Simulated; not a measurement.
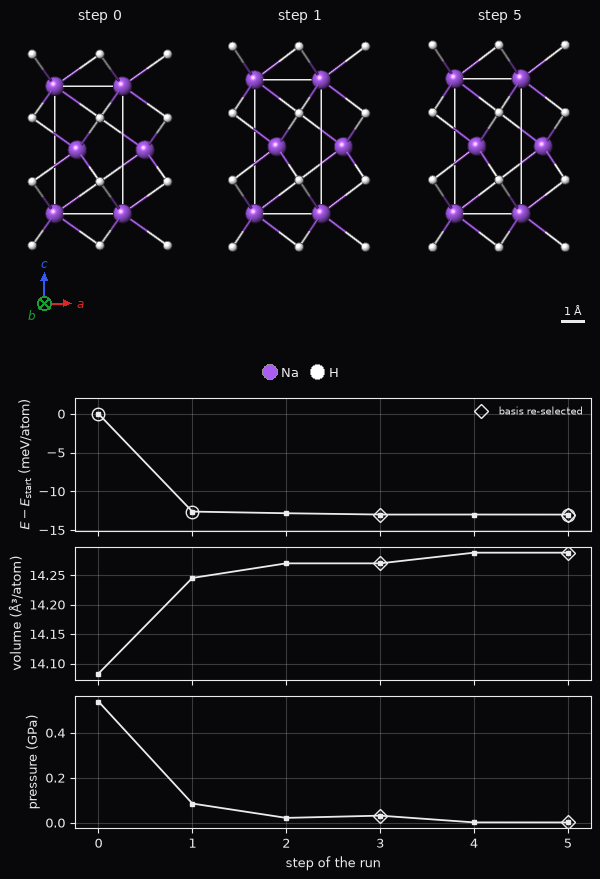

Frames of a relaxation of crystalline NaH (a generated structure, set up in P6_3/mmc), marked on the history of the run. The picture is a ball-and-stick view of the cell of the calculation, seen along the b axis.

Case: stacking AB.

All numbers below come from DFT PBE, scalar-relativistic, plane waves, PAW. Set-up: plane-wave cutoff 420 eV; k-point mesh 9 × 9 × 6; occupations gaussian; smearing width 0.02 eV; no spin polarisation; cell and atoms relaxed; force threshold 0.01 eV/Å; at most 45 steps.

> What happens along the run?

No atom moves by more than 0.005 Å relative to the cell. The volume changes by +1.5 %, with a = b 3.415 → 3.346 Å (−2.0 %), c 5.577 → 5.895 Å (+5.7 %). Among the contacts that change: H–Na 2.415 → 2.430 Å. Bond angles that change, for instance: H–Na–H 70.5° → 74.7°, Na–H–Na 90.0° → 87.0°, Na–H–Na 90.0° → 93.0°. The space group stays P6_3/mmc (No. 194). After 3 accepted moves (5 points after the start) the energy has fallen by 13.0 meV per atom. All forces vanish by symmetry, so only the cell relaxes. Pressure: 0.54 GPa at the start and 0.00 GPa at the end. At 2 points the geometry stayed and the basis and grid were re-selected for the new cell (energy shift of 0.2 meV per atom at most each time). The run took 11 s on 1 thread of Arm Neoverse V1 (shared host), peak memory 0.31 GiB. Energy changes below include the shifts from bases selected anew. From step 0 to 1: volume +1.2 %, energy −12.6 meV per atom. From step 1 to 5: volume +0.3 %, energy −0.4 meV per atom.

```
step  E − E(0), meV/atom  pressure, GPa  volume, Å³/atom                      note
   0                0.00           0.54           14.083                          
   1              -12.61           0.09           14.245                          
   2              -12.82           0.02           14.270                          
   3              -12.99           0.03           14.270  same geometry, new basis
   4              -12.99           0.00           14.288                          
   5              -12.99           0.00           14.288  same geometry, new basis
```
